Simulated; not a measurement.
# SrZrO3: band edges up the ladder

Aim: the band edges of SrZrO3 at several levels of theory, all at one geometry, and what each level costs.

Program: an electronic-structure code. Level of theory: DFT PBEsol, scalar-relativistic, plane waves, PAW. These are calculated values, not measurements.

That is the level of the relaxation; later steps name their own.

### Step 1. The starting structure

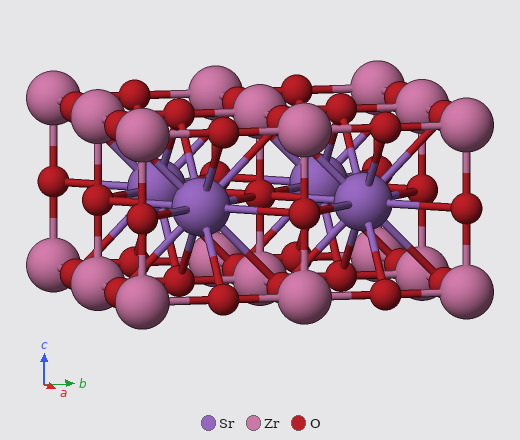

Start, viewed slightly off an axis; strontium purple, zirconium pink, oxygen red. 2×2×1 cells are drawn. Atoms on the faces are drawn again on the opposite ones.

Structure file:

```
CELL_PARAMETERS angstrom
4.12984 0.00000 0.00000
0.00000 4.12984 0.00000
0.00000 0.00000 4.12984
ATOMIC_POSITIONS crystal
Sr 0.50000 0.50000 0.50000
Zr 0.00000 0.00000 0.00000
O 0.50000 0.00000 0.00000
O 0.00000 0.50000 0.00000
O 0.00000 0.00000 0.50000
```

It is the result of an earlier relaxation at this level (volume 14.09 Å³/atom; gap on the mesh: 3.31 eV).

### Step 2. Levels with PBEsol

input.yaml reads:

```yaml
crystal:
  lattice:
    - [4.1298404194, 0.0, 0.0]
    - [0.0, 4.1298404194, 0.0]
    - [0.0, 0.0, 4.1298404194]
  atoms:
    - { symbol: Sr, position: [0.5, 0.5, 0.5] }
    - { symbol: Zr, position: [0.0, 0.0, 0.0] }
    - { symbol: O, position: [0.5, 0.0, 0.0] }
    - { symbol: O, position: [0.0, 0.5, 0.0] }
    - { symbol: O, position: [0.0, 0.0, 0.5] }
basis:
  ecutwfc: 420
kpoints:
  mp_grid: { grid: [6, 6, 6] }
  band_path:
    path: [[0.0, 0.0, 0.0], [0.0, 0.5, 0.0], [0.5, 0.5, 0.0], [0.5, 0.5, 0.5]]
    npoints: 1
hamiltonian:
  xc: pbesol
scf:
  occupations: { method: gaussian, width: 0.02 }
  n_extra_bands: 5
output:
  forces: true
  stress: true
  eigenvalues: true
  write_density: true
  write_potential: true
  elf: true
  volumetric_format: npy
```

Launch:

```console
> dft run input.yaml --threads 2 --pin off --max-ram 5120MiB --backend cpu --events-out ev --progress --plain --runs-dir out
```

Log (excerpt; [...] marks lines left out):

```text
Warning: RAYON_NUM_THREADS=2 ignored (pool sized by the plan → 2); use --threads N
scf.n_extra_bands = 5 over 20 filled bands (N_el = 40.0): the run solves 25 bands
[...]
Pseudopotentials: kind: paw
Pseudopotential: Sr, paw, valence charge 10, recommended cutoff 420 eV (normal), Sr.paw
Pseudopotential: Zr, paw, valence charge 12, recommended cutoff 420 eV (normal), Zr.paw
Pseudopotential: O, paw, valence charge 6, recommended cutoff 420 eV (normal), O.paw
Functional definition: PBEsol
[...]
Crystal: 5 atoms, lattice volume = 70.437 Å³
Basis set: ecut = 420 eV, 1357 PW (Γ), exchange–correlation on 60×60×60 points (8 copies of the dense FFT grid, shifted against one another)
Bands: 25, of which v1, the nominal top of the filled ones, is band 20 counted from 1 (19 counted from 0)
Symmetry: 48 space group operations
Space group: Pm-3m (ITA 221), of the structure as read, at distance tolerance 4.1e-5 Å
k-points: 20 of 216
[...]
SCF iter   1: F=—  HF=-9312.342451 eV  |F-HF|=—  |Δ(HF+E_count)|=         —  Δρ=1.55e-2  dr2=1.44e-1  ethr=1.77e-3  ⟨swp⟩=8.5  Hψ=2816  notcnv=0
[...]
SCF iter   6: F=-9312.306335 eV  HF=-9312.306335 eV  |F-HF|=6.98e-8  |Δ(HF+E_count)|=   1.04e-6  Δρ=9.41e-6  dr2=4.32e-8  ethr=2.50e-10  ⟨swp⟩=15.0  Hψ=4102  notcnv=0
[...]
NSCF: frozen V_eff on 4 k-points
SCF converged after 6 iterations
Free energy (F): -9312.306335 eV
[...]
E sigma→0 (E₀):  -9312.306335 eV
Fermi energy:    10.702051 eV
[...]
--- Forces (eV/Å), atoms counted from 1 ---
  atom   1  Sr     0.00000000     0.00000000    -0.00000000
  atom   2  Zr    -0.00000000     0.00000000    -0.00000000
  atom   3  O      0.00000000    -0.00000000     0.00000000
  atom   4  O      0.00000000     0.00000000     0.00000000
  atom   5  O      0.00000000     0.00000000     0.00000000
[...]
--- Stress (GPa, compression-positive) ---
        0.008308       0.000000       0.000000
        0.000000       0.008308       0.000000
        0.000000       0.000000       0.008308
  P = ⅓ Tr σ = 0.0083 GPa (0.083 kbar)
--- Band table (eV; the first three rows and the last of 20) ---
  k-point 0: bands = ["-37.5913", "-24.1848", "-15.8628", "-15.8628", "-15.8628", "-7.4889", "-7.0842", "-7.0842", "-6.1587", "-6.1587", "-6.1587", "7.2422", "7.2422", "7.2422", "8.0168", "8.0168", "8.0168", "8.7820", "8.7820", "8.7820", "12.3547", "12.3547", "12.3547", "13.5634", "13.9716"]
[...]
```

Wall time 3 s (2 threads of Intel Xeon at 2.10GHz (Emerald Rapids), shared host); peak memory 0.38 GiB.

Levels at named points, in eV from the top of the last band filled by count:

```tsv
point	band 18	band 19	band 20	band 21	band 22	band 23
Γ	-0.27	-0.27	-0.27	3.31	3.31	3.31
X	-1.69	-0.41	-0.41	3.75	5.94	5.94
M	-1.45	-0.70	-0.07	5.93	5.93	6.64
R	0.00	0.00	0.00	6.12	6.12	6.12
```

### Step 3. The run at PBEsol, spin-orbit coupling

input.yaml, as its differences from that of step 2:

```diff
@@ -22,10 +22,7 @@
   occupations: { method: gaussian, width: 0.02 }
-  n_extra_bands: 5
+  n_extra_bands: 10
 output:
-  forces: true
-  stress: true
   eigenvalues: true
-  write_density: true
-  write_potential: true
-  elf: true
-  volumetric_format: npy
+magnetization:
+  noncollinear: true
+  spin_orbit: true
```

Launch:

```console
> dft run input.yaml --threads 2 --pin off --max-ram 5120MiB --backend cpu --events-out ev --progress --plain --runs-dir out
```

Log (excerpt; [...] marks lines left out):

```text
Warning: RAYON_NUM_THREADS=2 ignored (pool sized by the plan → 2); use --threads N
scf.n_extra_bands = 10 over 40 filled bands (N_el = 40.0): the run solves 50 bands
[...]
Pseudopotentials: kind: paw_fr
Pseudopotential: Sr, paw_fr, valence charge 10, recommended cutoff 420 eV (normal), Sr.paw#standard-fr
Pseudopotential: Zr, paw_fr, valence charge 12, recommended cutoff 420 eV (normal), Zr.paw#standard-fr
Pseudopotential: O, paw_fr, valence charge 6, recommended cutoff 420 eV (normal), O.paw#standard-fr
[... 1 set-up line as earlier in the session ...]
[...]
non-collinear run that drives no moment, with spin-orbit: no starting moment large enough to seed its density (crystal.atoms[].spin), no starting occupations that ask for one, no magnetisation constraint and no magnetic field, so the semilocal B_xc is pinned to zero
Crystal: 5 atoms, lattice volume = 70.437 Å³
Basis set: ecut = 420 eV, 1357 PW (Γ)
[...]
SCF iter   8: F=-9313.746163 eV  HF=-9313.746163 eV  |F-HF|=4.55e-9  |Δ(HF+E_count)|=   3.14e-7  Δρ=4.32e-6  dr2=1.17e-8  dr2_m=0.00e0 (ungated)  ethr=2.50e-10  |M|=0.00e0 ∫|m|=0.00e0 μB  |m|>n=0.0e0 m-floor=0.0e0 τ_xc=0.0e0  ⟨swp⟩=12.1  Hψ=2036  notcnv=0
[...]
NSCF: frozen V_eff on 4 k-points
SCF converged after 8 iterations
Magnetization: |M| = 0.0000 μB,  M = (+0.0000, +0.0000, +0.0000) μB
Absolute magnetization: 0.0000 μB (∫|m|)
  site 0: m = (+0.0000, +0.0000, +0.0000) μB, |m| = 0.0000 μB  (R = 1.20 Å)
  site 1: m = (+0.0000, +0.0000, +0.0000) μB, |m| = 0.0000 μB  (R = 0.85 Å)
  site 2: m = (+0.0000, +0.0000, +0.0000) μB, |m| = 0.0000 μB  (R = 0.85 Å)
  site 3: m = (+0.0000, +0.0000, +0.0000) μB, |m| = 0.0000 μB  (R = 0.85 Å)
  site 4: m = (+0.0000, +0.0000, +0.0000) μB, |m| = 0.0000 μB  (R = 0.85 Å)
Free energy (F): -9313.746163 eV
[...]
E sigma→0 (E₀):  -9313.746163 eV
Fermi energy:    10.693778 eV
[...]
--- Band table (eV; the first three rows and the last of 20) ---
[...]
```

Run time: 14 s. Hardware: 2 threads of Intel Xeon at 2.10GHz (Emerald Rapids), shared host; peak memory 0.57 GiB.

Levels at named points, in eV from the top of the last band filled by count:

```tsv
point	band 38	band 39	band 40	band 41	band 42	band 43
Γ	-0.23	-0.23	-0.23	3.28	3.28	3.28
X	-0.47	-0.36	-0.36	3.75	3.75	5.90
M	-0.71	-0.08	-0.08	5.90	5.90	5.95
R	0.00	0.00	0.00	6.11	6.11	6.11
```

### Step 4. All levels side by side

```tsv
level	k mesh	gap (eV)	least direct gap (eV)	top at	bottom at	CPU time (s)
PBEsol	6×6×6	3.31	3.57	R	Γ	5
PBEsol, spin-orbit coupling	6×6×6	3.28	3.51	R	Γ	25
```

Gaps are by band count over the mesh and the named points; a gap of 0 means that the bands overlap or touch.

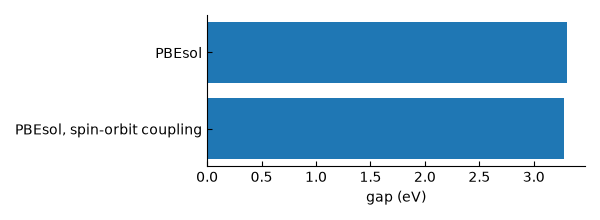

The gap at each level.

### Step 5. Outcome

| quantity | value |
| --- | --- |
| gap, PBEsol | 3.31 eV, indirect |
| gap, PBEsol, spin-orbit coupling | 3.28 eV, indirect |

**Reading.** The gap runs from 3.28 eV (PBEsol, spin-orbit coupling) to 3.31 eV (PBEsol). PBEsol, spin-orbit coupling took about 5 times the CPU time of PBEsol, on unlike meshes where the table says so.

These are semilocal Kohn-Sham gaps, which aren't the measured quantity. Such gaps usually fall short of the measured ones.
